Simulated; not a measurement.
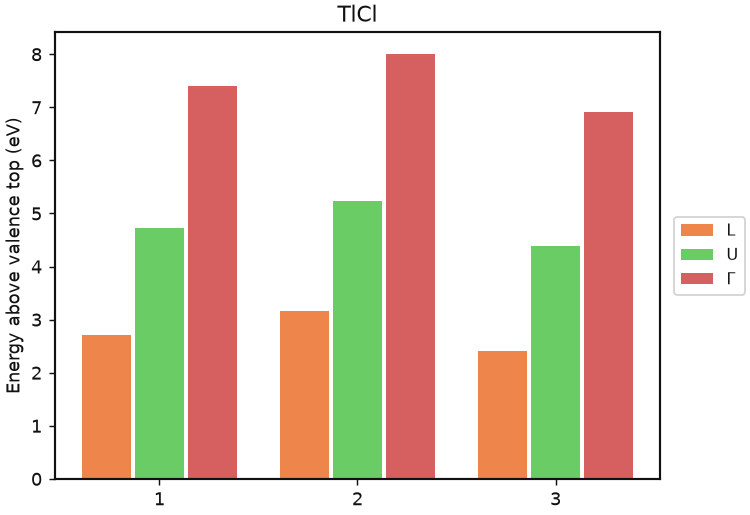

Lowest conduction level at each named k point, counted from the valence-band top at L, by several methods on one cell of rocksalt TlCl, space group Fm-3m (No. 225), 2 atoms in the primitive cell, relaxed with r2SCAN; cubic a = 6.433 Å. All runs are without spin-orbit coupling and carry no moments.

Which column is which method? They are PBE, r2SCAN and HSE06.

Answer. 1 is r2SCAN; 2 is HSE06; 3 is PBE.

```csv
method,program,L (eV),U (eV),Γ (eV)
PBE,unnamed code,2.41,4.38,6.92
r2SCAN,unnamed code,2.71,4.72,7.40
HSE06,unnamed code,3.16,5.23,8.01
```

Does HSE06 shift these levels rigidly from PBE?

Answer. The shifts are +0.75 eV at L, +0.85 eV at U and +1.09 eV at Γ, and at points that aren't plotted +0.89 eV (X) and +0.90 eV (W): over the named points that both runs hold, a spread of 0.34 eV on a mean of 0.90 eV, so one shift doesn't describe them.

Settings. PBE: built-in PAW set, 8×8×8 k mesh, 420 eV cutoff, Fermi-Dirac smearing of 0.02 eV. r2SCAN: built-in PAW set, 8×8×8 k mesh, 500 eV cutoff, fixed occupations. HSE06: built-in PAW set, 6×6×6 k mesh, 420 eV cutoff, fixed occupations.

These are three of the 8 methods that were run on this cell. Spin-orbit coupling is left out, which matters for Tl. The usual form of TlCl is CsCl-type. r2SCAN and HSE06: the PAW data sets were made with another functional.

Wall time of the runs with 2 atoms in the input: PBE single point, 6 s; r2SCAN single point, 15 s; HSE06 single point, 5.2 min. They ran on 2 threads (processor not recorded). Launch command: `dft run input.yaml --threads 2 --pin off --max-ram 2211MiB --backend cpu --events-out ev --progress --plain --runs-dir out`. This isn't a like-for-like benchmark. The program was a development build.
